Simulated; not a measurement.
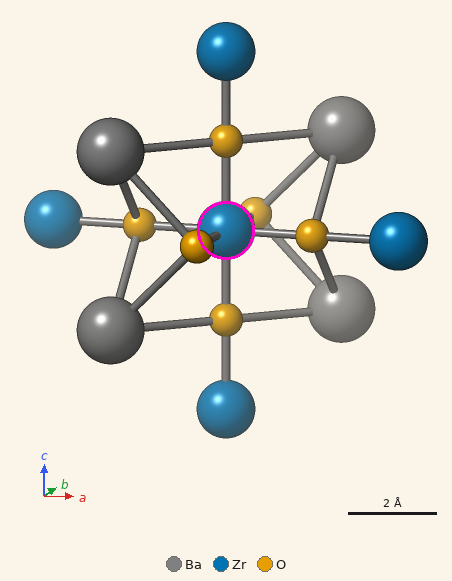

Perfect BaZrO3. The picture is a ball-and-stick view of the atoms within 4.6 Å of one point, in a slice 4.2 Å thick across the line of sight, seen slightly off an axis.

Method: DFT, PBEsol, PAW, plane waves. Set-up: plane-wave cutoff 420 eV; k-point mesh 1 × 1 × 1; mesh shifted by (0.25, 0.25, 0.25); collinear spin. Fermi-Dirac smearing of 0.01 eV. The axes drawn are those of the host's conventional cell.

A zirconium atom is replaced by strontium at the ringed place, in charge state 0. The supercell has 40 sites, and the atoms are relaxed at the host's cell.

Q: Predict the relaxed surroundings of the defect.

A: In the host the Zr atom has 6 O at 2.09 Å; the Sr atom ends with 6 O at 2.28 to 2.32 Å. Of the host's atoms, an oxygen atom moves furthest from its site, by 0.56 Å. The cell's net moment is 2.00 μB.

The relaxed defect, seen from the same direction:

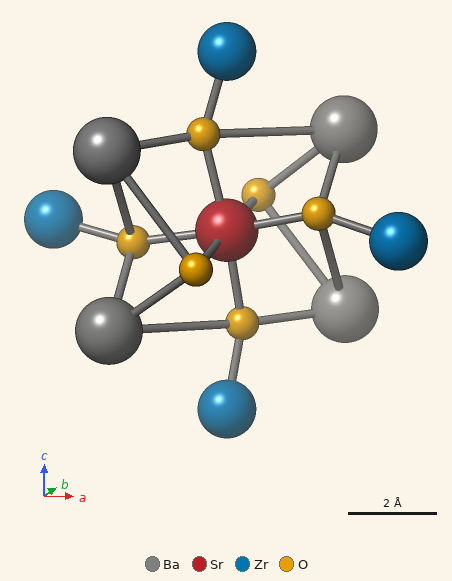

Limits of the set-up: the periodic images lie only 8.4 Å apart, so the values are limited by the cell's size.

The PBEsol relaxation behind this (40 atoms in its input) needed 2 min (wall time) on 7 threads of Arm Neoverse V2. The command was `dft run in.yaml --threads 7 --pin off --max-ram 13300MiB --runs-dir r --events-out ev --progress --plain`. The machine was shared, and the program was a development build.
